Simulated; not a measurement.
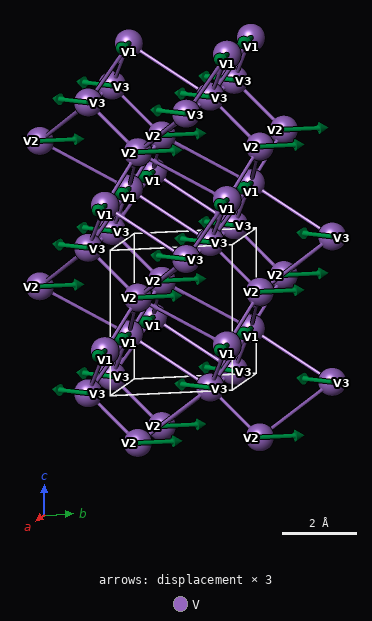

A relaxation of crystalline V (built on the trigonal selenium_152 type) (coarse preliminary run). The starting structure is drawn; green arrows show the displacements (the part carried along by the change of the cell is left out), magnified 3 times.

Style: ball-and-stick. Shown: the cell of the calculation, repeated 1 × 1 × 2 with one cell outlined, slightly off an axis.

Case: trigonal selenium type (P3_121, No. 152).

These are results of DFT PBEsol, scalar-relativistic, plane waves, PAW, not measurements.

Input file:
```yaml
crystal:
  lattice:
    - [3.5089318195, 0.0, 0.0]
    - [-1.7544659098, 3.0388240959, 0.0]
    - [0.0, 0.0, 3.9810006102]
  atoms:
    - { symbol: V, position: [0.2254, 0.0, 0.3333333333] }
    - { symbol: V, position: [0.0, 0.2254, 0.6666666667] }
    - { symbol: V, position: [0.7746, 0.7746, 0.0] }
basis:
  ecutwfc: 420
kpoints:
  mp_grid: { grid: [6, 6, 4] }
hamiltonian:
  xc: pbesol
scf:
  occupations: { method: gaussian, width: 0.1 }
  lower_state_search: "off"
output:
  forces: true
  stress: true
  eigenvalues: true
relax:
  adjacent_minimum: "off"
  f_tol: 0.04
  max_steps: 70
  cell: { stress_tol: 0.4 }
```

What did the optimiser do to the structure, and how much energy did it gain?

Answer. The largest moves relative to the cell, 0.44 Å, are those of V1, V2 and V3. V3 goes along [−1 −1 0]. Cell: a = b 3.509 → 4.115 Å (+17.3 %), c 3.981 → 2.648 Å (−33.5 %). Volume −8.5 %. Among the contacts that change: V1–V1 3.981 → 2.648 Å, V1–V2 3.593 → 2.960 Å, V1–V2 (another image) 1.907 → 2.534 Å, V1–V2 (another image) 2.761 → 2.535 Å. Among the angles between lasting bonds that change: V2–V1–V3 103.1° → 71.5°, V2–V1–V2 78.9° → 108.5°, V2–V1–V3 99.0° → 71.5°. The space group (tolerance 0.01 Å) goes from P3_121 (No. 152) to R-3m (No. 166). Over 11 accepted moves (13 points after the start) the energy falls by 4.701 eV per cell of the calculation. Largest force component: 3.7 eV/Å at the start, 0.00019 eV/Å at the end. The pressure goes from 12.71 to −0.07 GPa. The SCF was repeated twice at an unchanged geometry on a basis and grid sized afresh for the cell, which shifted the energy by 74.6 meV per cell of the calculation at most. The run took roughly 19 core-seconds on a shared host.

Limits of the set-up: the k-point mesh may be coarse for a cell with partly filled bands.
